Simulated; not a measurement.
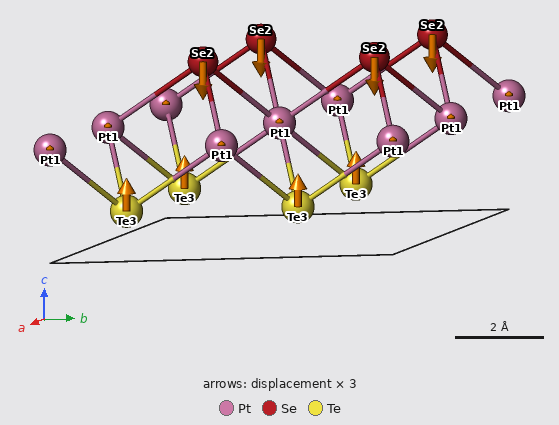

A relaxation of a slab of composition TePtSe. The starting structure is drawn; orange arrows show the displacements (the part carried along by the change of the cell is left out), 3 times their true length.

The picture is a ball-and-stick view of the 2 × 2 repeat of the cell, outlined in the plane, without the vacuum, seen slightly off an axis.

Method: DFT, PBE, plane waves, PAW.

Input
```yaml
crystal:
  lattice:
    - [3.99564215, 0.0, 0.0]
    - [-1.997821075, 3.4603276063, 0.0]
    - [0.0, 0.0, 18.0]
  atoms:
    - { symbol: Pt, position: [0.0, 0.0, 0.5] }
    - { symbol: Se, position: [0.3333333333, 0.6666666667, 0.590198964] }
    - { symbol: Te, position: [0.6666666667, 0.3333333333, 0.409801036] }
  periodic: [true, true, false]
kpoints:
  mp_grid: { grid: [6, 6, 1] }
hamiltonian:
  xc: pbe
scf:
  occupations: { method: fermi_dirac, width: 0.02 }
relax:
  f_tol: 0.005
  cell: {}
```

Question: What happened in the run?

Answer: The atom that moves furthest relative to the cell and the layer's centre is Se2 (0.30 Å along the normal (−c)). By element the largest moves are Se 0.30 Å, Te 0.26 Å, Pt 0.04 Å. In the plane the drawn cell goes a 7.991 → 7.794 Å (−2.5 %), b 7.991 → 7.794 Å (−2.5 %). Near-neighbour distances that change, for instance: Se2–Te3 3.983 → 3.505 Å, Pt1–Se2 2.821 → 2.591 Å, Pt1–Te3 2.821 → 2.651 Å. Among the angles between lasting bonds that change: Se2–Pt1–Se2 90.2° → 97.5°, Pt1–Se2–Pt1 90.2° → 97.5°, Se2–Pt1–Te3 89.8° → 83.9°. After 5 accepted moves (6 points after the start) the energy has fallen by 0.941 eV per cell of the calculation. The largest force component goes from 2.5 to 0.0034 eV/Å. At 1 point the geometry stayed and the basis and grid were re-selected for the new cell (energy shift of 0.8 meV per cell of the calculation at most each time). The program noted that it reset the height of the cell. The run took 6.2 s on 1 × NVIDIA H100 80GB HBM3 with 2 threads of AMD EPYC 7R13 Processor (Zen 3), on a shared host, peak memory 1.4 GiB.
